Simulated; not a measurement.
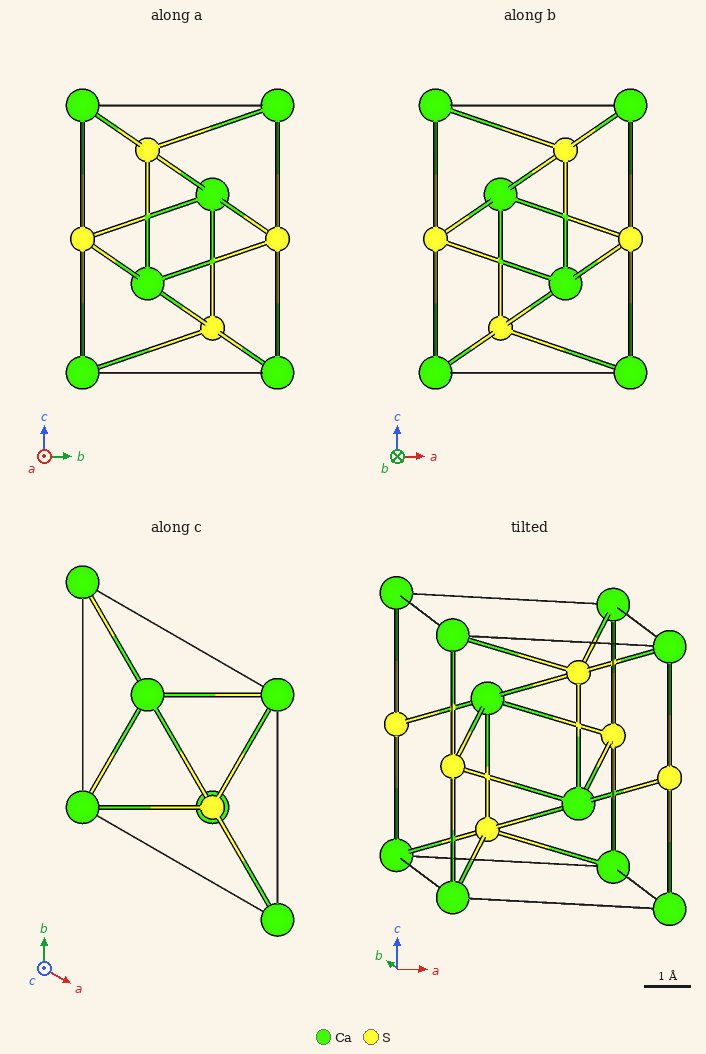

The structure above is drawn in ball-and-stick style and viewed along the a axis, along the b axis, along the c axis and slightly off an axis. One conventional unit cell is outlined, and atoms on its boundary appear in each equivalent place.

Lattice parameters: a = 4.9816 Å, b = 4.9816 Å, c = 5.9199 Å, α = 90.000°, β = 90.000°, γ = 120.000°.

> Reconstruct the structure as a CIF in P1 with every atom of the cell.

```cif
data_structure
_symmetry_space_group_name_H-M 'P 1'
_symmetry_Int_Tables_number 1
_cell_length_a 4.9816
_cell_length_b 4.9816
_cell_length_c 5.9199
_cell_angle_alpha 90.000
_cell_angle_beta 90.000
_cell_angle_gamma 120.000
_cell_volume 127.23
loop_
_atom_site_label
_atom_site_type_symbol
_atom_site_fract_x
_atom_site_fract_y
_atom_site_fract_z
_atom_site_occupancy
Ca1 Ca 0.0000 0.0000 0.0000 1
S1 S 0.0000 0.0000 0.5000 1
Ca2 Ca 0.6667 0.3333 0.3333 1
S2 S 0.6667 0.3333 0.8333 1
Ca3 Ca 0.3333 0.6667 0.6667 1
S3 S 0.3333 0.6667 0.1667 1
```

The model was built from a structure type filled with these elements by a generator (whether the compound takes this form wasn't checked). The cell was then strained or its atoms displaced on purpose. The program was used for an electronic-structure calculation on it.

Timing: the run behind this (2 atoms in its input) took 24 s on one thread (processor not recorded). The program was a development build.
